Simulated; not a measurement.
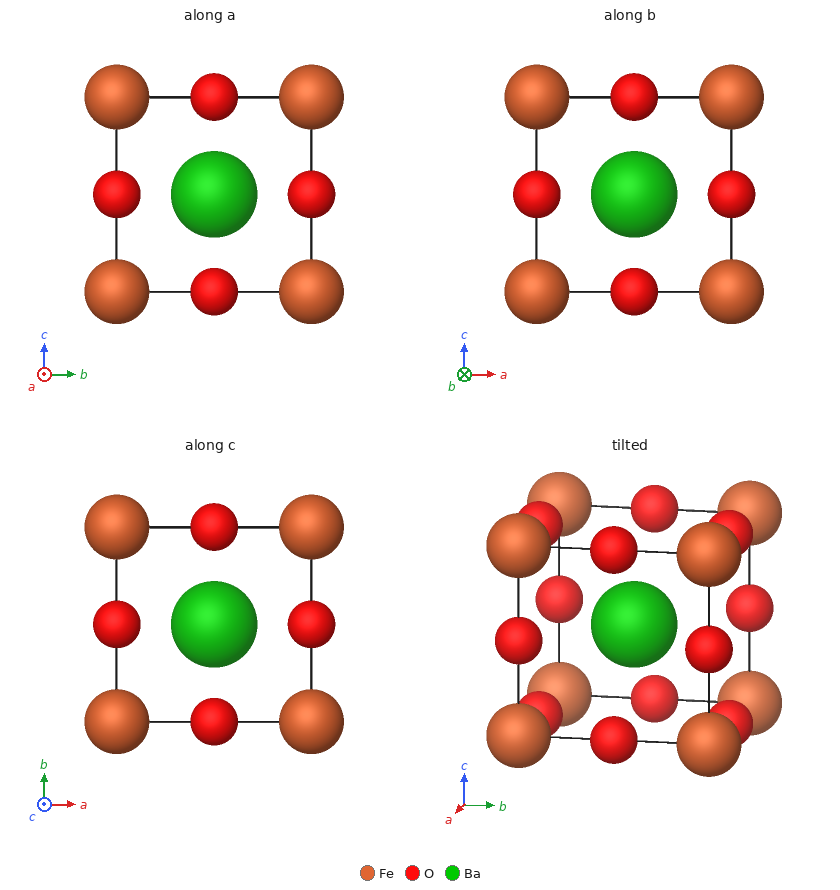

A spheres-only rendering, viewed along the a axis, along the b axis, along the c axis and slightly off an axis. Thin lines show the conventional unit cell, with boundary atoms drawn in all their periodic places.

Lattice parameters: a = 3.804 Å, b = 3.804 Å, c = 3.804 Å, α = 90.00°, β = 90.00°, γ = 90.00°.

Write down what is shown as a table of Wyckoff sites.

Answer. Space group Pm-3m (No. 221).
```json
{"atom": "Fe", "site": "1a", "x": "0.0000", "y": "0.0000", "z": "0.0000"}
{"atom": "O", "site": "3d", "x": "0.5000", "y": "0.0000", "z": "0.0000"}
{"atom": "Ba", "site": "1b", "x": "0.5000", "y": "0.5000", "z": "0.5000"}
```

Shown is a generated cell, made by putting these elements into a known structure type (the compound may or may not exist in this form), as it stood before any relaxation. It went into a calculation with the program.

At this level of theory the cell isn't at rest (compressed, at 30 GPa), so its distances can differ from those at equilibrium, the more so the softer the solid.

Timing: the run behind this (5 atoms in its input) took 50 s of wall time on one thread (processor not recorded). The program was a development build.
